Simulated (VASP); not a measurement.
**A VASP study of FeO (Wuestite) (r2SCAN): structure first, properties next**

Aim: relax FeO (Wuestite), then compute properties on the relaxed cell. The steps: magnetic order: ferromagnetic, magnetic order: antiferromagnetic, q = (0, 0, 1/2), magnetic order: antiferromagnetic, q = (1/2, 1/2, 1/2), magnetic order: antiferromagnetic, q = (1/2, 1/2, 0), the orders side by side, full relaxation (r2SCAN), second relaxation, density, ELF and potential (r2SCAN), band structure (r2SCAN), total and projected DOS (r2SCAN), electric field gradients (r2SCAN), volume scan with r2SCAN and fit for r2SCAN. The start is a cell from a database of measured crystal structures.

Program: VASP 6.6.1. Level of theory: r2SCAN, spin-polarised from a ferromagnetic start (one magnetic atom a cell); plane waves and PAW (Fe, O), in the first sound run; inputs show where later runs differ. Results are calculated unless marked as measured.

## Step 1: The structure

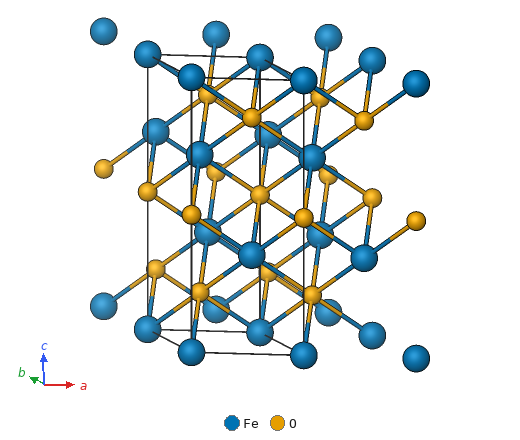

Start, viewed slightly off an axis; iron blue, oxygen orange. 2×2×1 cells are drawn. This picture shows the conventional cell, with its axes. Bonds to atoms that aren't drawn are left out. Some periodic images of atoms are drawn too.

As a file:

```
Fe O
1.0
     1.51882    0.87689    2.51958
    -1.51882    0.87689    2.51958
     0.00000   -1.75378    2.51958
Fe O
1 1
Direct
  0.00000 0.00000 0.00000
  0.50000 0.50000 0.50000
```

## Step 2: Magnetic order: ferromagnetic

The properties of a magnet depend on its order, so a few collinear patterns are compared first on the cell as listed, beginning with all moments parallel. r2SCAN adds the kinetic-energy density, costs more than a GGA and is run with LASPH.

The input, INCAR:

```
SYSTEM = FeO
PREC = Accurate
ENCUT = 520
EDIFF = 1E-06
NELM = 100
ISMEAR = 0
SIGMA = 0.05
LREAL = .FALSE.
ALGO = Normal
METAGGA = R2SCAN
LASPH = .TRUE.
NBANDS = 16
ISPIN = 2
MAGMOM = 3 0
LMAXMIX = 4
LORBIT = 11
LWAVE = .FALSE.
LCHARG = .FALSE.
KPAR = 4
ISIF = 2
```

The input, POSCAR:

```
FeO
1.0
    1.5188209023      0.8768916568      2.5195772846
   -1.5188209023      0.8768916568      2.5195772846
    0.0000000000     -1.7537833135      2.5195772846
Fe O
1 1
Direct
    0.0000000000      0.0000000000      0.0000000000
    0.5000000000      0.5000000000      0.5000000000
```

The input, KPOINTS:

```
Automatic mesh
0
Gamma
9 9 9
0 0 0
```

PAW data sets: Fe and O (PBE family, release 64).

Launch:

```console
$ mpirun -np 4 vasp_std
```

The log of the run:

```text
[banner, memory and clock lines left out]
running    4 mpi-ranks, on    1 nodes
 distrk:  each k-point on    1 cores,    4 groups
 distr:  one band on    1 cores,    1 groups

 POSCAR found type information on POSCAR FeO
 POSCAR found :  2 types and       2 ions
|                                                                             |
|               ----> ADVICE to this user running VASP <----                  |
|                                                                             |
|     You enforced a specific xc type in the INCAR file but a different       |
|     [... a line on the potential file left out ...]
|     I HOPE YOU KNOW WHAT YOU ARE DOING!                                     |
|                                                                             |

 LDA part: xc-table for (None), standard interpolation
 POSCAR, INCAR and KPOINTS ok, starting setup
 FFT: planning ... GRIDC
 FFT: planning ... GRID_SOFT
 FFT: planning ... GRID
 WAVECAR not read
 entering main loop
       N       E                     dE             d eps       ncg     rms          rms(c)
DAV:   1     0.555882116657E+02    0.55588E+02   -0.70825E+03  5848   0.104E+03
DAV:   2    -0.246147739784E+02   -0.80203E+02   -0.68496E+02  5848   0.221E+02
DAV:   3    -0.283423016175E+02   -0.37275E+01   -0.36977E+01  6792   0.520E+01
DAV:   4    -0.283698930750E+02   -0.27591E-01   -0.27588E-01  6656   0.438E+00
DAV:   5    -0.283701947415E+02   -0.30167E-03   -0.30166E-03  6800   0.469E-01    0.180E+01
DAV:   6    -0.233941136149E+02    0.49761E+01   -0.22027E+01  6824   0.752E+01    0.238E+01
DAV:   7    -0.228084267977E+02    0.58569E+00   -0.29359E+00  6800   0.371E+01    0.113E+01
DAV:   8    -0.228088227156E+02   -0.39592E-03   -0.13983E-01  6304   0.344E+00    0.601E+00
DAV:   9    -0.228073383809E+02    0.14843E-02   -0.50250E-02  6976   0.269E+00    0.462E-01
DAV:  10    -0.228068415378E+02    0.49684E-03   -0.14947E-02  6712   0.192E+00    0.388E-01
DAV:  11    -0.228067971031E+02    0.44435E-04   -0.32520E-03  7352   0.960E-01    0.132E-01
DAV:  12    -0.228068248356E+02   -0.27732E-04   -0.49852E-04  7216   0.372E-01    0.448E-02
DAV:  13    -0.228068761592E+02   -0.51324E-04   -0.13107E-04  7720   0.854E-02    0.329E-02
DAV:  14    -0.228069109247E+02   -0.34765E-04   -0.20815E-04  7816   0.101E-01    0.294E-02
DAV:  15    -0.228069093070E+02    0.16177E-05   -0.30509E-06  5800   0.180E-02    0.303E-02
DAV:  16    -0.228069169174E+02   -0.76104E-05   -0.12279E-05  5944   0.313E-02    0.276E-02
DAV:  17    -0.228070049058E+02   -0.87988E-04   -0.17551E-03  7224   0.292E-01    0.170E-02
DAV:  18    -0.228070710260E+02   -0.66120E-04   -0.40341E-04  8368   0.113E-01    0.188E-02
DAV:  19    -0.228070822134E+02   -0.11187E-04   -0.46748E-06  6272   0.194E-02    0.196E-02
DAV:  20    -0.228070435656E+02    0.38648E-04   -0.14210E-04  6536   0.761E-02    0.194E-02
DAV:  21    -0.228070167649E+02    0.26801E-04   -0.88878E-05  7448   0.570E-02    0.189E-02
DAV:  22    -0.228070006412E+02    0.16124E-04   -0.40119E-05  6136   0.379E-02    0.184E-02
DAV:  23    -0.228069990081E+02    0.16331E-05   -0.17028E-06  4040   0.872E-03    0.178E-02
DAV:  24    -0.228070021103E+02   -0.31023E-05   -0.12693E-06  3040   0.915E-03    0.176E-02
DAV:  25    -0.228070035262E+02   -0.14158E-05   -0.29426E-07  2744   0.327E-03    0.177E-02
DAV:  26    -0.228070059900E+02   -0.24638E-05   -0.91361E-07  2744   0.505E-03    0.177E-02
DAV:  27    -0.228070084043E+02   -0.24143E-05   -0.83428E-07  2744   0.528E-03    0.178E-02
DAV:  28    -0.228070104197E+02   -0.20154E-05   -0.64635E-07  2744   0.420E-03    0.178E-02
DAV:  29    -0.228070115947E+02   -0.11749E-05   -0.22339E-07  2744   0.225E-03    0.179E-02
DAV:  30    -0.228070117454E+02   -0.15071E-06   -0.19753E-08  2736   0.124E-03
   1 F= -.22807012E+02 E0= -.22806122E+02  d E =-.177879E-02  mag=     4.0020
```

The job ended after 42 s (4 MPI ranks of Intel Xeon 6975P-C (Granite Rapids), shared host; peak memory 0.66 GiB).

Lines that name or quote the potential files are left out of all logs, and their timing lines are given in words.

OUTCAR, selected parts (step 2):

```text
ion  position               nearest neighbor table
   1  0.000  0.000  0.000-   2 2.16   2 2.16   2 2.16   2 2.16   2 2.16   2 2.16
   2  0.500  0.500  0.500-   1 2.16   1 2.16   1 2.16   1 2.16   1 2.16   1 2.16

  LATTYP: Found a trigonal (rhomboedric) cell.
 ALAT       =     3.0698575869
 COS(alpha) =     0.5104391626

 Subroutine GETGRP returns: Found 12 space group operations
 (whereof 12 operations were pure point group operations)

The static configuration has the point symmetry D_3d.

 Found     85 irreducible k-points:

   k-points           NKPTS =     85   k-points in BZ     NKDIM =     85   number of bands    NBANDS=     16

   dimension x,y,z NGX =    24 NGY =   24 NGZ =   24
   dimension x,y,z NGXF=    48 NGYF=   48 NGZF=   48

   ENCUT  =  520.0 eV  38.22 Ry    6.18 a.u.   5.71  5.71  5.71*2*pi/ulx,y,z

   NELECT =      14.0000    total number of electrons

 k-points in reciprocal lattice and weights: Automatic mesh
   0.00000000  0.00000000  0.00000000       0.001
   0.11111111  0.00000000 -0.00000000       0.008
   0.22222222 -0.00000000  0.00000000       0.008
   0.33333333 -0.00000000  0.00000000       0.008
   0.44444444 -0.00000000  0.00000000       0.008
   0.11111111  0.11111111 -0.00000000       0.008
   0.22222222  0.11111111  0.00000000       0.016
   0.33333333  0.11111111  0.00000000       0.016
   0.44444444  0.11111111  0.00000000       0.016
[...]
0.44444444  0.44444444  0.44444444       0.003
  -0.44444444  0.44444444  0.44444444       0.008

 average (electrostatic) potential at core
       1 -49.3325       2 -73.8882

 E-fermi :   6.4645

 spin component 1
 k-point     1 :       0.0000    0.0000    0.0000
  band No.  band energies     occupation
    ...
      6       1.6984      1.00000
      7       1.9503      1.00000
      8       2.0491      1.00000
      9       2.0491      1.00000
     10       6.4396      0.75909
     11      22.1539      0.00000
     12      23.2838      0.00000
     13      23.6809      0.00000
     14      23.6809      0.00000
     15      27.3184      0.00000
    ...

 k-point     2 :       0.1111    0.0000   -0.0000
  band No.  band energies     occupation
    ...
      5       1.6875      1.00000
      6       1.7217      1.00000
      7       2.1657      1.00000
      8       2.9273      1.00000
      9       2.9619      1.00000
     10       7.2534      0.00000
     11      20.1987      0.00000
     12      22.9831      0.00000
     13      23.2916      0.00000
     14      24.5260      0.00000
    ...

 k-point     3 :       0.2222   -0.0000    0.0000
  band No.  band energies     occupation
    ...
      5       1.9031      1.00000
      6       1.9340      1.00000
      7       2.3922      1.00000
      8       3.9427      1.00000
      9       3.9511      1.00000
     10       8.7814      0.00000
     11      17.7157      0.00000
     12      21.6167      0.00000
     13      21.8418      0.00000
     14      25.0015      0.00000
    ...

 k-point     4 :       0.3333   -0.0000    0.0000
  band No.  band energies     occupation
    ...
      5       2.1585      1.00000
      6       2.1837      1.00000
      7       2.7075      1.00000
      8       4.7337      1.00000
      9       4.7485      1.00000
     10      10.0336      0.00000
     11      15.9002      0.00000
     12      20.0815      0.00000
     13      20.2764      0.00000
     14      25.4255      0.00000
    ...

 k-point     5 :       0.4444   -0.0000    0.0000
  band No.  band energies     occupation
    ...
      5       2.3313      1.00000
      6       2.3522      1.00000
      7       2.9683      1.00000
      8       5.1743      1.00000
      9       5.2034      1.00000
     10      10.5200      0.00000
     11      15.1573      0.00000
     12      19.1681      0.00000
     13      19.3557      0.00000
     14      25.9083      0.00000
    ...

 k-point     6 :       0.1111    0.1111   -0.0000
  band No.  band energies     occupation
    ...
      5       1.5165      1.00000
      6       1.7336      1.00000
      7       2.4839      1.00000
      8       2.5054      1.00000
      9       2.9768      1.00000
     10       7.5747      0.00000
     11      20.2717      0.00000
     12      22.4551      0.00000
     13      22.6867      0.00000
     14      23.7629      0.00000
    ...

  Total       -0.8337629     -0.8337629     -1.0089690      0.0000000     -0.0000000      0.0000000
  in kB      -66.3470682    -66.3470682    -80.2891716      0.0000000     -0.0000000      0.0000000
  external PRESSURE =     -70.9944360 kB  Pullay stress =       0.0000000 kB

  energy-cutoff  :      520.00
  volume of cell :       20.13
      direct lattice vectors                 reciprocal lattice vectors
     1.518820902  0.876891657  2.519577285     0.329202738  0.190065290  0.132297324
    -1.518820902  0.876891657  2.519577285    -0.329202738  0.190065290  0.132297324
     0.000000000 -1.753783314  2.519577285     0.000000000 -0.380130579  0.132297324

 POSITION                                       TOTAL-FORCE (eV/Angst)
 -----------------------------------------------------------------------------------
      0.00000      0.00000      0.00000        -0.000000      0.000000      0.000000
      0.00000      0.00000      3.77937         0.000000     -0.000000     -0.000000
 -----------------------------------------------------------------------------------
    total drift:                               -0.000000      0.000000     -0.000000

  FREE ENERGIE OF THE ION-ELECTRON SYSTEM (eV)
  ---------------------------------------------------
  free  energy   TOTEN  =       -22.8070117454 eV

  energy  without entropy=      -22.8052329518  energy(sigma->0) =      -22.80612235

 total charge
# of ion       s       p       d       tot
------------------------------------------
    1        0.278   0.357   6.059   6.693
    2        1.557   3.476   0.000   5.034
--------------------------------------------------
tot          1.835   3.833   6.059  11.727

 magnetization (x)
# of ion       s       p       d       tot
------------------------------------------
    1        0.028   0.017   3.640   3.686
    2        0.030   0.247   0.000   0.277
--------------------------------------------------
tot          0.059   0.264   3.640   3.963

[... 6 further parts left out ...]
```

The k-mesh is coarse for a metal. The PAW data sets were made with PBE, which is usual practice but a small mismatch for other functionals. At this level the cell is under a tension of 7.1 GPa, so at these settings it is away from equilibrium. Oxides and halides of Fe are often magnetic insulators, and a metal at this level, without U or exact exchange, may be an artefact.

Numbers from this step:

```
SCF cycles                                        : 30
electrons                                         : 14
bands                                             : 16
irreducible k-points                              : 85
symmetry operations                               : 12
free energy (TOTEN)                               : -22.81 eV
energy at zero smearing                           : -22.81 eV
Fermi energy                                      : 6.465 eV
pressure                                          : -7.099 GPa
moment of the cell, from the last line of the log : 4.002 μB
metallic                                          : yes
```

Spin moment in the PAW sphere by atom:

```tsv
atom	spin moment in the PAW sphere (μB)
Fe1	3.69
O2	0.28
```

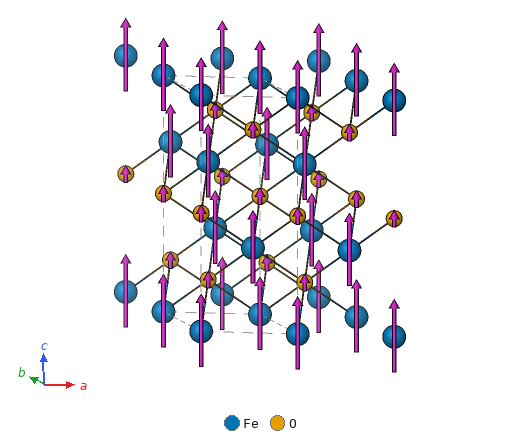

Spin moment in the PAW sphere as arrows, the longest 3.69 μB. Up and down stand for the sign. Arrows give size and sign along the axis of quantisation, drawn up and down the page. Each arrow also spans its atom, so small moments look longer than they are. Bonds to atoms that aren't drawn are left out. 2×2×1 conventional cells are drawn. Some periodic images of atoms are drawn too.

The run ends ferromagnetic with a largest moment of 3.69 μB, and the mesh shows no gap.

(Part 1 of 8 ends here.)

[Lines on the potential files, build, host, timing and source positions are cut from VASP's logs without a mark.]

[Logs are printed without paths, hosts, clocks, repeated set-up lines and the standing remarks that a program may print on its own settings, such as how far it seeks lower states.]

[Hosts, paths, dates, database ids (printed as entryN), source tags and the programs' standing remarks are cut or masked in the printed files.]

[A measured line is paired with the nearest computed mode of its activity, which favours agreement.]

[In band tables of VASP the shares of atoms and orbitals are scaled to a sum of 1 inside the atoms' spheres.]
